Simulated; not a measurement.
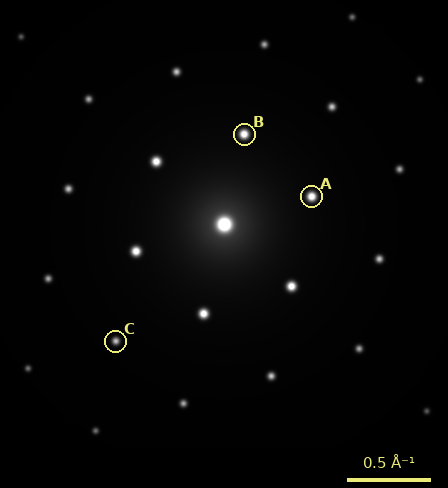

The pattern is a kinematic simulation for 200 kV electrons (no multiple scattering; isotropic B = 1 Å²). The zone axis points towards the electron source and the pattern is seen from the source side.

Rh, space group Pm-3m (No. 221), a = 2.55 Å. Structure: the input geometry of an electronic-structure calculation (not necessarily at equilibrium); the starting structure was generated, so it need not be a known form of this composition.

```
Rh
1.0
     2.55089    0.00000    0.00000
     0.00000    2.55089    0.00000
     0.00000    0.00000    2.55089
Rh
1
Direct
  0.00000 0.00000 0.00000
```

Spot A is indexed -1 1 0 and spot B -1 0 1.

Q: What are the indices of the remaining marked spot?

A: C = −A − B = 2 -1 -1 (d = 1.041 Å).

Q: Which zone axis is this?

A: The cross product of A and B is parallel to [111]; every spot obeys hu + kv + lw = 0.

Q: What are the spacings of A and B and the angle between them?

A: d(A) = 1.804 Å, d(B) = 1.804 Å, and the angle is 60.0°.

Cost: the calculation behind this took 1.9 s of wall time on 2 threads (processor not recorded). The program was a development build.
